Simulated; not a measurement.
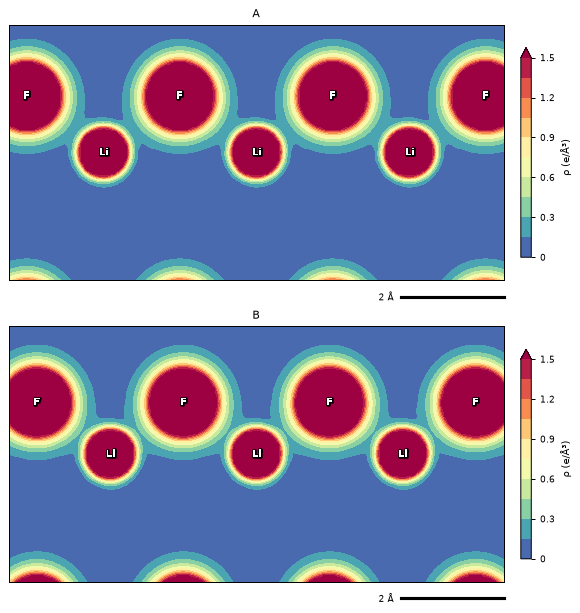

LiF. The valence charge density (pseudo) of two cells that differ in size and shape, on the (11̄0) plane of each (indices in the axes of the calculation cell), at one length scale and on one colour scale; one has 8.2 and the other 9.9 Å³ an atom.

Computed with an electronic-structure code, DFT, r2SCAN, plane waves, PAW.

Core electrons are frozen (PAW), and the valence fields are smoothed inside the atomic spheres.

The larger cell:

```cif
data_structure
_symmetry_space_group_name_H-M 'P 1'
_symmetry_Int_Tables_number 1
_cell_length_a 3.0331
_cell_length_b 3.0331
_cell_length_c 2.9850
_cell_angle_alpha 60.523
_cell_angle_beta 60.523
_cell_angle_gamma 61.044
_cell_volume 19.72
loop_
_atom_site_label
_atom_site_type_symbol
_atom_site_fract_x
_atom_site_fract_y
_atom_site_fract_z
_atom_site_occupancy
Li1 Li 0.99693 0.99693 0.00307 1
F1 F 0.25307 0.25307 0.24693 1
```

The smaller cell: a = 2.854 Å, b = 2.854 Å, c = 2.854 Å, α = 60.00°, β = 60.00°, γ = 60.00°.

### Which is the denser cell? Describe the effect of the change.

Panel B is the smaller cell, by 17 % in volume. From the larger cell to the smaller, the shortest Li–F contact goes from 1.85 to 1.75 Å, and the density at its midpoint from 0.4 to 0.53 e/Å³; the pressure goes from 0.0 to 16 GPa; the Kohn–Sham gap goes from 8.6 eV to 9.8 eV.

Run times: of two timed runs behind this (r2SCAN single point; inputs of 2 atoms), the shorter needed 5.2 s of wall time and the longer 5.9 s, on 4 threads (processor not recorded). Launch command: `dft run input.yaml --threads 4 --pin off --max-ram 3686MiB --backend cpu --events-out ev --progress --plain --runs-dir out`. The program was a development build.
